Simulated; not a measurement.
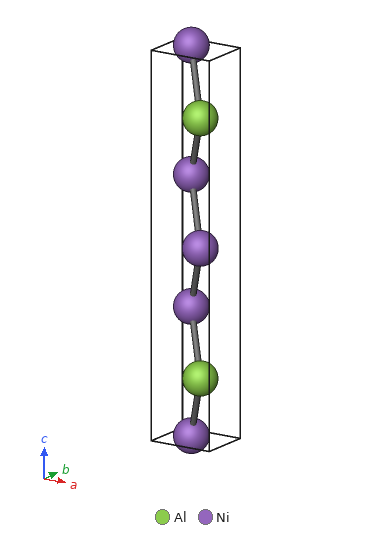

This ball-and-stick model is shown slightly off an axis. The parallelepiped is the simulation cell.

```xyz
6
Lattice="2.6691 0.0000 0.0000 -1.3345 2.3115 0.0000 0.0000 0.0000 11.6587" Properties=species:S:1:pos:R:3 pbc="T T T"
Al    1.3345    0.7705    9.7144
Al    1.3345    0.7705    1.9442
Ni    0.0000    1.5410    7.8013
Ni    0.0000    1.5410   11.6587
Ni    0.0000    1.5410    3.8573
Ni    1.3345    0.7705    5.8293
```

Results below were computed with an electronic-structure code, DFT PBE, scalar-relativistic, plane waves, PAW; the settings were plane waves to 420 eV, an 18×18×4 grid in reciprocal space, Gaussian smearing of 0.1 eV, collinear spins. The state is ferromagnetic.

Question: What does a Bader analysis give?

Answer: Al +1.49 e; Ni -1.41 to -0.02 e.

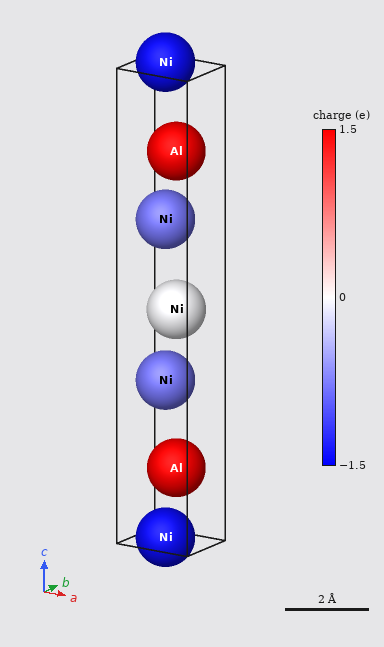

The atoms coloured by those charges.

The cell started as a structure type filled with these elements by a generator (whether the compound takes this form wasn't checked). Earlier steps of the study may have refined or changed the cell and positions. A calculation with the program used it as input.

The run behind this (6 atoms in its input, 3 SCF iterations) took 4.4 min of wall time on one thread of Intel Xeon Platinum 8259CL (Skylake/Cascade Lake), with a peak memory of 0.85 GiB. The host was shared, so the time is rough. The program was a development build.
